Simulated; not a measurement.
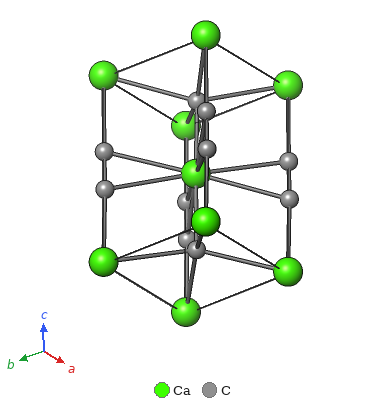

Crystal structure, ball-and-stick style, seen from a general direction. Atoms at the boundary of the drawn cell (a repeat of the simulation cell) (the box) are drawn once for each face, edge or corner they touch.

CaC2, a = 3.85 Å, b = 3.88 Å, c = 6.35 Å, α = 89.66°, β = 90.01°, γ = 90.36°.

Theory: DFT PBE, scalar-relativistic, plane waves, PAW. Numerical settings: a 420 eV plane-wave basis, k-points about 0.19 Å⁻¹ apart, Gaussian smearing of 0.05 eV, no spin polarisation.

> What does the calculation say: metal or gapped?

A semiconductor at this level, with a gap of 1.11 eV on the k-mesh (the true edges may lie between mesh points, so the gap can be somewhat smaller).

> Under what pressure is the structure?

The computed pressure is -3.0 GPa (stretched: it would shrink). The stress isn't hydrostatic: its largest component is 11.5 GPa in size.

The structure comes from a structure type filled with these elements by a generator (whether the compound takes this form wasn't checked). The cell was then strained or its atoms displaced on purpose. It was run through an electronic-structure code as a DFT input.

At this level of theory the run's own cell isn't at rest (forces up to 3.8 eV/Å), so its distances can differ from those at equilibrium, the more so the softer the solid.

The PBE single point behind this (3 atoms in its input) took 18 s of wall time on 2 threads of Arm Neoverse V2, with a peak memory of 0.83 GiB. Command: `dft run input.yaml --threads 2 --pin off --max-ram 2662MiB --backend cpu --events-out ev --progress --plain --runs-dir out`. The host was shared, and the program was a development build.
